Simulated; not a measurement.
Sn (Fm-3m, No. 225): the end point of a relaxation with DFT, r2SCAN, plane waves (500 eV) with PAW, scalar-relativistic; the starting structure was generated, so it need not be a known form of this composition.

```cif
data_structure
_symmetry_space_group_name_H-M 'Fm-3m'
_symmetry_Int_Tables_number 225
_cell_length_a 4.7814
_cell_length_b 4.7814
_cell_length_c 4.7814
_cell_angle_alpha 90.000
_cell_angle_beta 90.000
_cell_angle_gamma 90.000
_cell_volume 109.31
loop_
_atom_site_label
_atom_site_type_symbol
_atom_site_symmetry_multiplicity
_atom_site_Wyckoff_symbol
_atom_site_fract_x
_atom_site_fract_y
_atom_site_fract_z
_atom_site_occupancy
Sn1 Sn 4 a 0.00000 0.00000 0.00000 1
```

What will a Z-contrast image along [110] show? Simulated incoherent Z contrast: every atom adds Z^1.7 spread by a probe of 1.30 Å full width; channelling and multiple scattering are left out.

The columns repeat on a centred rectangular net of 3.38 × 4.78 Å (plane group c2mm). All columns are alike (Sn). The shortest distance between visible columns is 2.93 Å in projection. Along the beam the structure repeats every 3.38 Å (by the cell; the image doesn't show it).

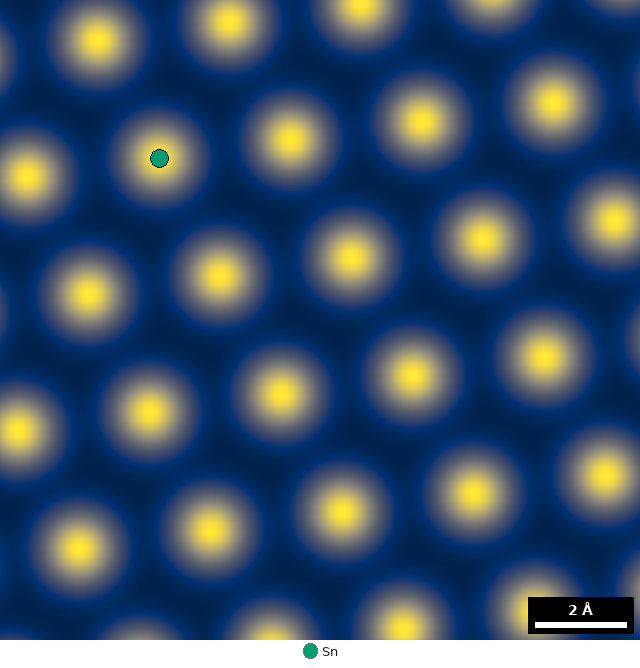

The simulated image, with the columns of the model marked in one corner.

Timing: the r2SCAN relaxation behind this took 16 s of wall time on one thread of Intel Xeon Platinum 8259CL (Skylake/Cascade Lake). The command was `dft run input.yaml --threads 1 --pin off --max-ram 3584MiB --backend cpu --events-out ev --progress --plain --runs-dir out`. The host was shared, so the time is rough. The program was a development build.
